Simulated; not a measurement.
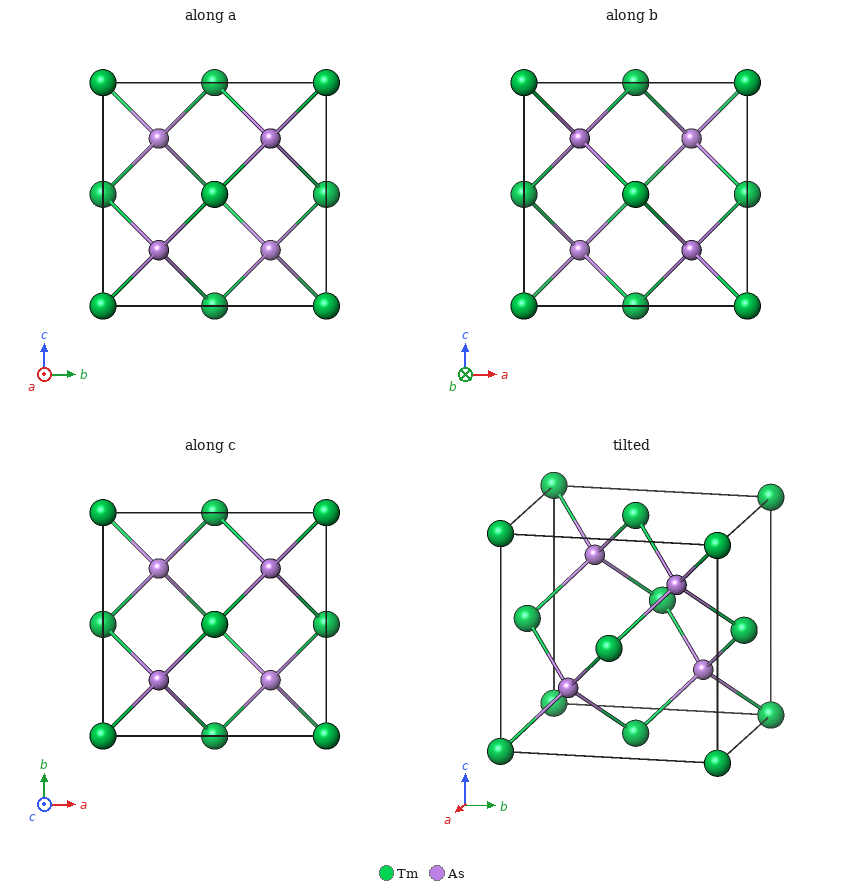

Ball-and-stick representation of a periodic structure, projected along the a axis, along the b axis, along the c axis and slightly off an axis. Thin lines show the conventional unit cell, with boundary atoms drawn in all their periodic places.

Lattice parameters: a = 6.4931 Å, b = 6.4931 Å, c = 6.4931 Å, α = 90.000°, β = 90.000°, γ = 90.000°.

Q: Record the structure as a CIF with its space group and independent sites.

A:
```cif
data_structure
_symmetry_space_group_name_H-M 'F -4 3 m'
_symmetry_Int_Tables_number 216
_cell_length_a 6.4931
_cell_length_b 6.4931
_cell_length_c 6.4931
_cell_angle_alpha 90.000
_cell_angle_beta 90.000
_cell_angle_gamma 90.000
_cell_volume 273.75
loop_
_atom_site_label
_atom_site_type_symbol
_atom_site_symmetry_multiplicity
_atom_site_Wyckoff_symbol
_atom_site_fract_x
_atom_site_fract_y
_atom_site_fract_z
_atom_site_occupancy
Tm1 Tm 4 a 0.0000 0.0000 0.0000 1
As1 As 4 d 0.2500 0.2500 0.7500 1
```

The structure comes from a structure type filled with these elements by a generator (whether the compound takes this form wasn't checked). Earlier steps of the study, as a rule a relaxation of our own, may have changed the cell and positions, so they can lie some per cent off the listed ones. It was set up as input for a calculation with the program.

Time and hardware: the PBE single point behind this (4 atoms in its input) was stopped at its time limit after 5.4 min of wall time on 2 threads of Arm Neoverse V2, with a peak memory of 1.1 GiB. Command: `dft run input.yaml --threads 2 --pin off --max-ram 2662MiB --backend cpu --events-out ev --progress --plain --runs-dir out`. The host was shared, so the time is rough. The program was a development build.
